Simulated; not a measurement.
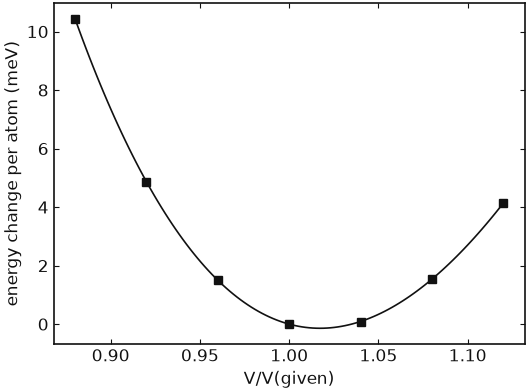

Plotted: energy change per atom against V/V(given).

Method: plane-wave DFT, scalar-relativistic PAW made under PBE with cores redone for the functional, no dispersion; the given relaxed cell is scaled uniformly, energy at zero smearing counts from the unscaled cell, pressure at the given Fermi-Dirac smearing is positive in compression. Level: LDA, no spin polarisation.

Question: For which of these solids was it computed?
A. Rb, Fd-3m (No. 227), 117.6 Å³/atom
B. Nb, Fm-3m (No. 225), 17.8 Å³/atom
C. Sb, Fd-3m (No. 227), 39.7 Å³/atom

Answer: A, Rb: energy change per atom from 0.00 meV to 10.44 meV, V0 119.6 Å³/atom, B0 1.28 GPa. The others give: Nb, energy change per atom from 0 meV to 166 meV, V0 17.71 Å³/atom, B0 182 GPa; Sb, energy change per atom from 0.00 meV to 79.45 meV, V0 39.68 Å³/atom, B0 36.6 GPa.

Cost: 21 timed runs behind this needed 0.59 to 1.8 s of wall time each (median 1.2 s), on 2 threads of Arm Neoverse V2 or Intel Xeon Platinum 8559C (Emerald Rapids). The hosts were shared, so the times are rough. The program was a development build.
